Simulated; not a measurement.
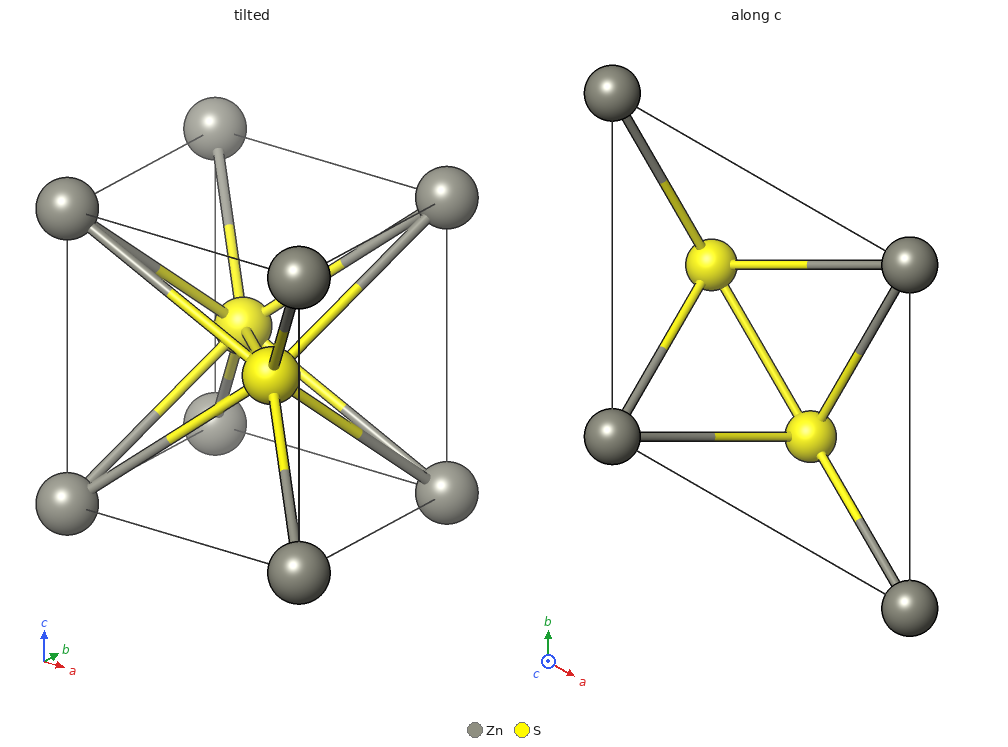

Ball-and-stick representation of a periodic structure, projected slightly off an axis and along the c axis. The conventional unit cell is drawn as a box. Cell: a = 4.26 Å, b = 4.26 Å, c = 3.37 Å, α = 90.00°, β = 90.00°, γ = 120.00°.

The initial geometry was a structure type filled with these elements by a generator (whether the compound takes this form wasn't checked). Earlier steps of the study may have refined or changed the cell and positions. The program was used for an electronic-structure calculation on it.

Characterise what is shown.

Answer. The stoichiometry is ZnS2. The lattice is primitive hexagonal and the space group P6/mmm (No. 191). The arrangement is known as AlB₂ type. Atoms per cell: 3 (1 Zn, 2 S). The Zn atoms are each bonded to twelve S at about 3.0 Å. S bonds to six Zn and three S (about 3.0 Å to Zn, 2.5 Å to S). The bonds build a three-dimensional framework.

Setup: DFT PBE, scalar-relativistic, plane waves, PAW; plane-wave cutoff 420 eV, k-mesh 12×12×14, Gaussian smearing of 0.1 eV, no spin polarisation.

How large a gap does the method give, if there is one?

Answer. No gap: in this calculation bands cross the Fermi level.

What net charge does each kind of atom have (Bader)?

Answer. Zn +0.68 e; S -0.34 e.

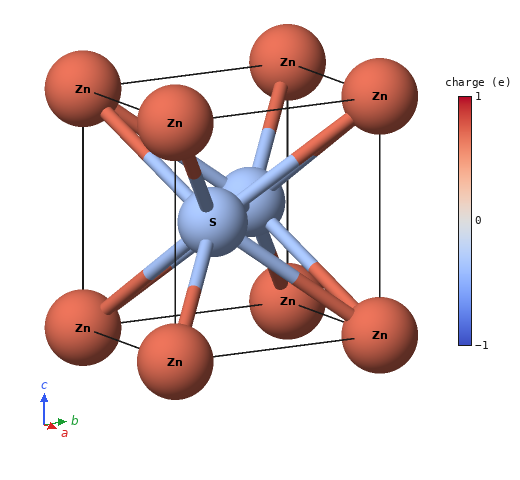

The atoms coloured by those charges. The run's cell of 3 atoms is drawn.

Is the structure in equilibrium?

Answer. Yes. All forces vanish to within 0.01 eV/Å. The pressure is 0.0 GPa, close to zero.

The PBE single point behind this (3 atoms in its input) took 33 s of wall time on one thread of Arm Neoverse V1, with a peak memory of 0.42 GiB. Command: `dft run input.yaml --threads 1 --pin off --max-ram 2560MiB --backend cpu --events-out ev --progress --plain --runs-dir out`. The host was shared with other jobs. The program was a development build.
